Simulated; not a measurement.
# Calculations on Zn

## 1. Relaxation

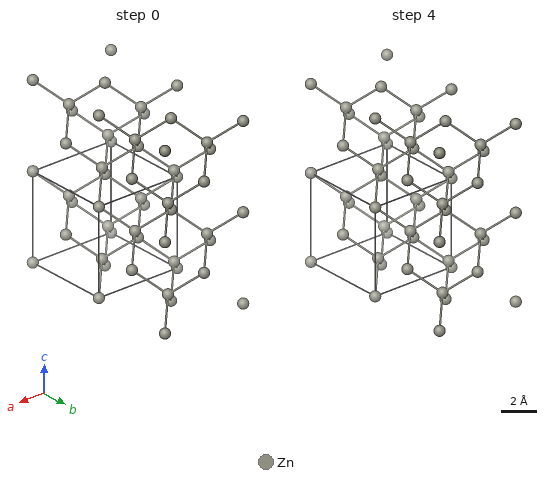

The structure of solid Zn (a generated structure, set up in Fd-3m) before (left) and after (right) a relaxation, at one scale.

A ball-and-stick model of the conventional cell (4 times the calculation's cell), repeated 1 × 2 × 2 with one cell outlined, seen from a free direction. Lengths and directions refer to the drawn axes.

Case: cell and atoms relaxed from a first guess.

Level of theory: DFT, PBE, PAW with the program's default frozen-core files, scalar-relativistic. Set-up: plane-wave cutoff 420 eV; k-point mesh 11 × 11 × 11; occupations fermi dirac; smearing width 0.05 eV; no spin polarisation; cell and atoms relaxed; force threshold 0.005 eV/Å; at most 80 steps.

Question: Describe what moved and what it gained.

Answer: After 3 accepted moves (4 points after the start) the energy has fallen by 11.5 meV per atom. All forces vanish by symmetry, so only the cell relaxes. The pressure goes from −1.67 to 0.01 GPa. At 1 point the geometry stayed and the basis and grid were re-selected for the new cell (energy shift of 0.6 meV per atom at most each time). No atom moves by more than 0.005 Å relative to the cell. The drawn cell changes as follows: a = b = c 5.972 → 5.818 Å (−2.6 %); the volume changes by −7.6 %. Near-neighbour distances that change, for instance: Zn–Zn 2.586 → 2.519 Å. The space group stays Fd-3m (No. 227).

## 2. A change

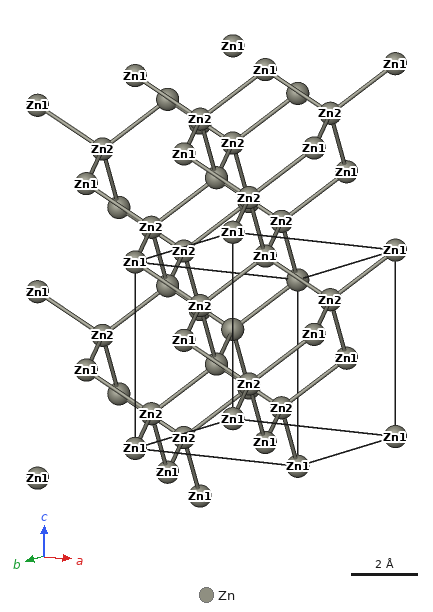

Reference structure: crystalline Zn (a generated structure, set up in Fd-3m). The picture is a ball-and-stick view of the conventional cell (4 times the calculation's cell), repeated 1 × 2 × 2 with one cell outlined, seen from a free direction. Lengths and directions refer to the drawn axes.

These are results of DFT, PBE, PAW with the program's default frozen-core files, scalar-relativistic, not measurements. (plane-wave cutoff 420 eV; k-point mesh 11 × 11 × 11; occupations fermi dirac; smearing width 0.05 eV; no spin polarisation)

Change: The cell is strained by +1.0 % along c and −0.5 % across it (volume 0.0 %), the atoms keeping their fractional coordinates. No relaxation follows.

### What does the calculation give for the changed structure?

The energy changes by less than 1 meV per atom. The pressure goes from 0.0 to 0.0 GPa. The principal stresses (compression positive) are 0.1 GPa along c and −0.1 GPa across it. All forces vanish by symmetry. The space group (tolerance 0.01 Å) goes from Fd-3m (No. 227) to I4_1/amd (No. 141).

## 3. Distortion

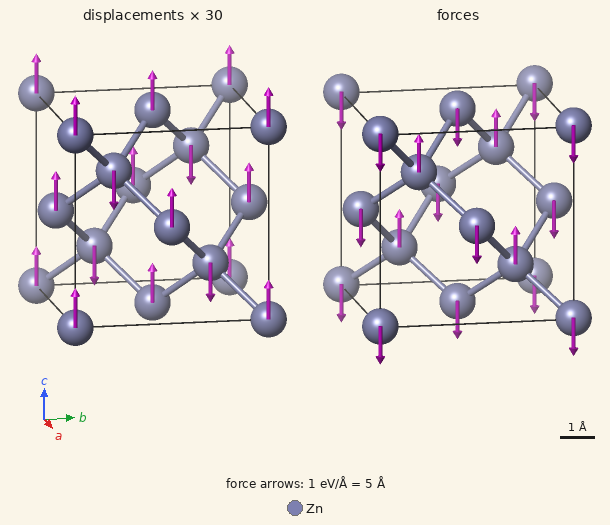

Left: crystalline Zn (a generated structure, set up in Fd-3m), with purple arrows for the displacements applied to it. Right: the displaced structure with the computed forces. A ball-and-stick model of the conventional cell (4 times the calculation's cell), seen slightly off an axis. Lengths and directions refer to the drawn axes.

The calculation used DFT, PBE, PAW with the program's default frozen-core files, scalar-relativistic. Set-up: plane-wave cutoff 420 eV; k-point mesh 11 × 11 × 11; occupations fermi dirac; smearing width 0.05 eV; no spin polarisation.

### How do the forces relate to the distortion?

Atoms are displaced by 0.04 Å. No relaxation follows. It costs 4.8 meV per atom. The pressure goes from 0.0 to 0.1 GPa. The principal stresses (compression positive) are 1.6 GPa along [1 1 0], −1.3 GPa along [1 −1 0], none along the third axis. The largest forces, 0.23 eV/Å, act on 2 Zn atoms of the calculation's cell. The forces point straight back along the displacements (cosine −1.00). Some distances before and after: Zn–Zn 2.519 → 2.474 to 2.566 Å. The space group (tolerance 0.01 Å) goes from Fd-3m (No. 227) to Imma (No. 74).

Timing: 3 timed runs behind this (inputs of 2 atoms) took 6 to 12 s of wall time each, on one thread (processor not recorded). The program was a development build.
